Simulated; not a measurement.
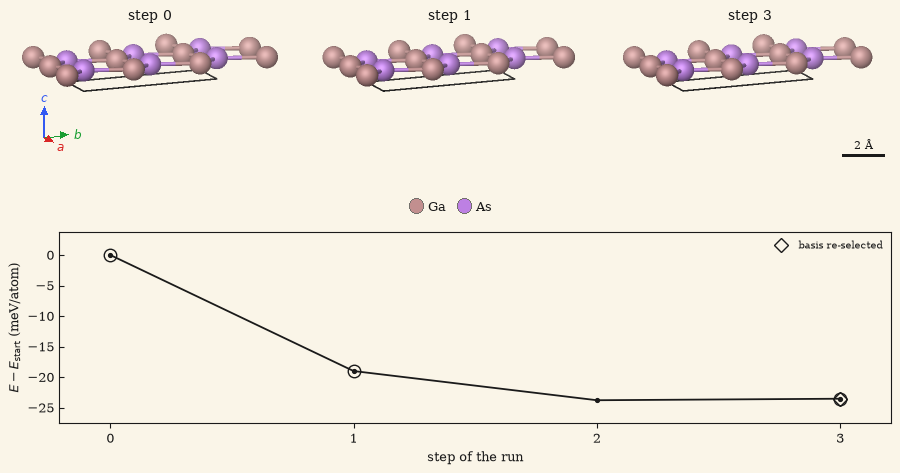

Frames of a relaxation of a free-standing layer of GaAs (a generated structure, set up in P-6m2) (coarse preliminary run), marked on the history of the run. The picture is a ball-and-stick view of the 1 × 2 repeat of the cell, outlined in the plane, without the vacuum, seen slightly off an axis.

Theory: DFT PBE, scalar-relativistic, plane waves, PAW. (plane-wave cutoff 420 eV; k-point mesh 6 × 6 × 1; occupations gaussian; smearing width 0.1 eV; no spin polarisation; cell and atoms relaxed; force threshold 0.04 eV/Å; at most 70 steps)

Question: What happens along the run?

Answer: No atom moves by more than 0.005 Å relative to the cell and the layer's centre. In the plane the drawn cell goes a 4.230 → 4.113 Å (−2.8 %), b 8.460 → 8.225 Å (−2.8 %). Among the contacts that change: As–Ga 2.442 → 2.374 Å. After 2 accepted moves (3 points after the start) the energy has fallen by 23.5 meV per atom. All forces vanish by symmetry, so only the cell relaxes. At 1 point the geometry stayed and the basis and grid were re-selected for the new cell (energy shift of 0.2 meV per atom at most each time). The program noted that it reset the height of the cell. The run took 20 s on 1 thread of Arm Neoverse V2, with other jobs on the host, peak memory 0.47 GiB. Energy changes below include the shifts from bases selected anew. From step 0 to 1: energy −19.0 meV per atom. From step 1 to 3: energy −4.5 meV per atom.
